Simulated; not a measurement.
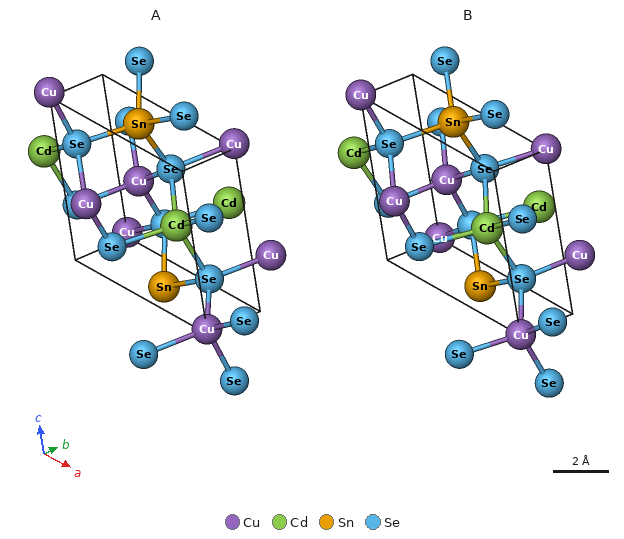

Two geometries of a crystal of CdCu$_{2}$SnSe$_{4}$ (built on the kesterite type), drawn at one scale. One is the start of a relaxation, the other its converged end. Style: ball-and-stick. Shown: the cell of the calculation, reduced to other axes, slightly off an axis. Lengths and directions refer to the drawn axes.

Method: DFT, PBEsol, plane waves, PAW. Set-up: plane-wave cutoff 420 eV; k-point mesh 4 × 4 × 4; occupations fermi dirac; smearing width 0.05 eV; no spin polarisation; cell and atoms relaxed; force threshold 0.01 eV/Å; at most 120 steps.

Which of the two is the end point?

Structure B is the relaxed one. Case: shaken. The atom that moves furthest relative to the cell is a Se atom (0.18 Å roughly along [−3 −1 −1]). By element the largest moves are Se 0.18 Å, Sn 0.16 Å, Cu 0.16 Å, Cd 0.12 Å. The drawn cell changes as follows: a 5.706 → 5.755 Å (+0.9 %), b 5.762 → 5.760 Å (0.0 %), c 7.011 → 7.083 Å (+1.0 %), α 113.4° → 114.0°, β 113.4° → 114.0°; the volume changes by +0.8 %. Some distances before and after: Cd–Se 2.380 → 2.631 Å, Cu–Se 2.207 → 2.398 Å, Cu–Se 2.530 → 2.381 Å, Cu–Se 2.542 → 2.398 Å. Among the angles between lasting bonds that change: Cd–Se–Sn 112.6° → 102.6°, Cu–Se–Cu 110.6° → 117.5°, Se–Sn–Se 106.4° → 112.7°. The space group (tolerance 0.01 Å) goes from P1 (No. 1) to I-4 (No. 82). After 5 accepted moves (6 points after the start) the energy has fallen by 82.0 meV per atom. Largest force component: 2.3 eV/Å at the start, 0.00082 eV/Å at the end. Pressure: 2.27 GPa at the start and 0.00 GPa at the end. The SCF was repeated once at an unchanged geometry on a basis and grid sized afresh for the cell, which shifted the energy by less than 0.05 meV per atom at most. Cost: 2.6 min on 4 threads of Arm Neoverse V1, with other jobs on the host, peak memory 0.95 GiB.
